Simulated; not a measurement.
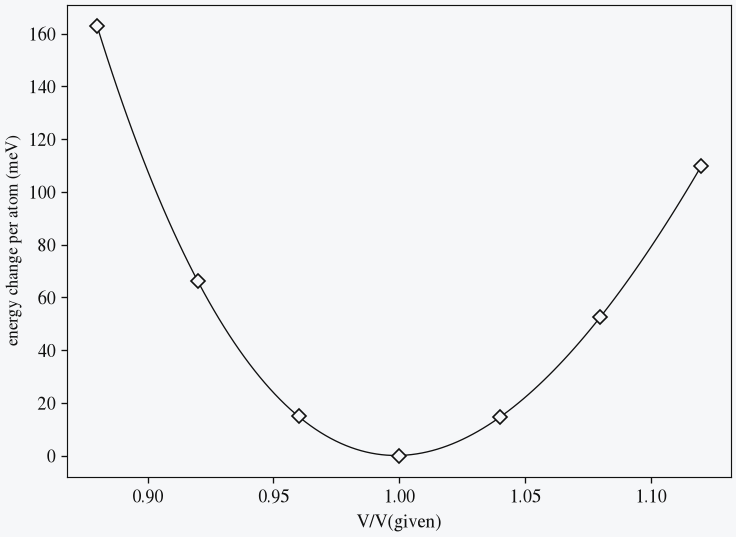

The plot gives the computed energy change per atom against V/V(given).

Method: plane-wave DFT, scalar-relativistic PAW made under PBE with cores redone for the functional, no dispersion; the given relaxed cell is scaled uniformly, energy at zero smearing counts from the unscaled cell, pressure at the given Fermi-Dirac smearing is positive in compression. Level: revPBE, no spin polarisation.

Question: For which of these solids was it computed?
A. Ca, P6/mmm (No. 191), 44.5 Å³/atom
B. C, P6_3/mmc (No. 194), 12.2 Å³/atom
C. Mn, Fm-3m (No. 225), 10.9 Å³/atom

Answer: C, Mn: energy change per atom from 0 meV to 163 meV, V0 10.9 Å³/atom, B0 269 GPa. The others give: Ca, energy change per atom from 0.00 meV to 39.43 meV, V0 44.58 Å³/atom, B0 16 GPa; C, energy change per atom from 0.00 meV to 66.59 meV.

For Mn, limits of the calculation: held non-magnetic: a magnetic state may lie lower.

Cost: 21 timed runs behind this (revPBE equation of state) took 0.71 to 5.1 s of wall time each (median 2.2 s), on 2 threads of Arm Neoverse V1 or Arm Neoverse V2 (where recorded). Some hosts were shared, and the program was a development build.
